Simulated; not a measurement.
System: Se.

Method: a formula put on the sites of a structure type, uncorrected energy per atom over the elements' standard states (H N O F Cl as gases), plane-wave PAW DFT, cell and atoms relaxed at 0 K and 0 GPa, spin start parallel or as listed, metals to 4 meV/atom. Level: PBEsol, no spin polarisation.

- wave cutoff: 420 eV

The names give the starting types; a cell can relax into another structure.

Predict the energy above the element's standard state of each starting structure type. The cases: graphite type; alpha-boron type; simple hexagonal.

The lowest is alpha-boron type, at 0.199 eV/atom; the next, simple hexagonal, is 0.112 eV/atom higher.

```json
{"starting structure type": "graphite type", "energy above the element's standard state (eV/atom)": "0.418", "volume per atom (Å³)": "24.31", "final space group number": "194"}
{"starting structure type": "alpha-boron type", "energy above the element's standard state (eV/atom)": "0.199", "volume per atom (Å³)": "24.33", "final space group number": "166"}
{"starting structure type": "simple hexagonal", "energy above the element's standard state (eV/atom)": "0.311", "volume per atom (Å³)": "20.97", "final space group number": "191"}
```

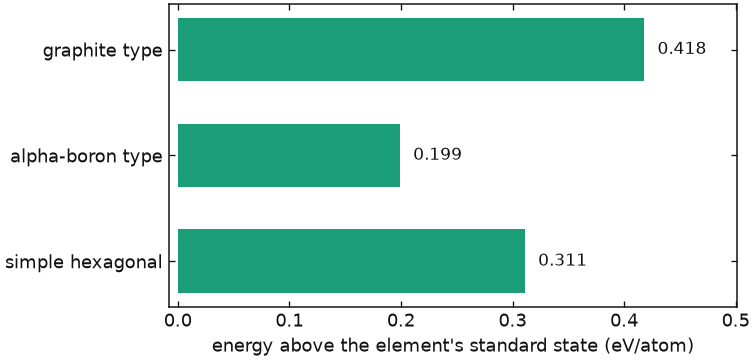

Run times: 3 timed runs behind this (PBEsol cell relaxation) took 56 s to 7 min of wall time each, on one thread (processor not recorded). The program was a development build.
